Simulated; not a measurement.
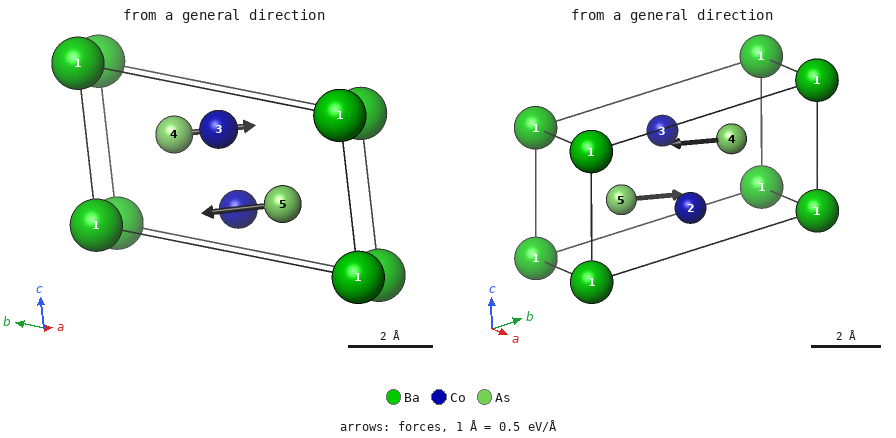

Crystal structure, spheres-only style, seen from two general directions. Lines trace the edges of the simulation cell. The arrows are the computed forces on the atoms.

System: BaCo$_{2}$As$_{2}$. Calculation details: DFT, PAW plane waves, PBE; wavefunction cutoff 420 eV, the zone sampled with 8×8×8 points, Fermi-Dirac smearing of 0.1 eV, no spin polarisation (a spin-restricted run, not always the ground state).

### Could this be the end point of a relaxation?

No. The atoms still feel forces of up to about 0.78 eV/Å, far above a usual threshold of 0.01 to 0.03 eV/Å.

### Identify the atom with the maximum force.

As4 and As5, about 0.78 eV/Å.

Provenance: a generated cell, made by putting these elements into a known structure type (the compound may or may not exist in this form); not relaxed. The program was used for an electronic-structure calculation on it.

The run behind this (5 atoms in its input) took 88 s on one thread (processor not recorded). The program was a development build.
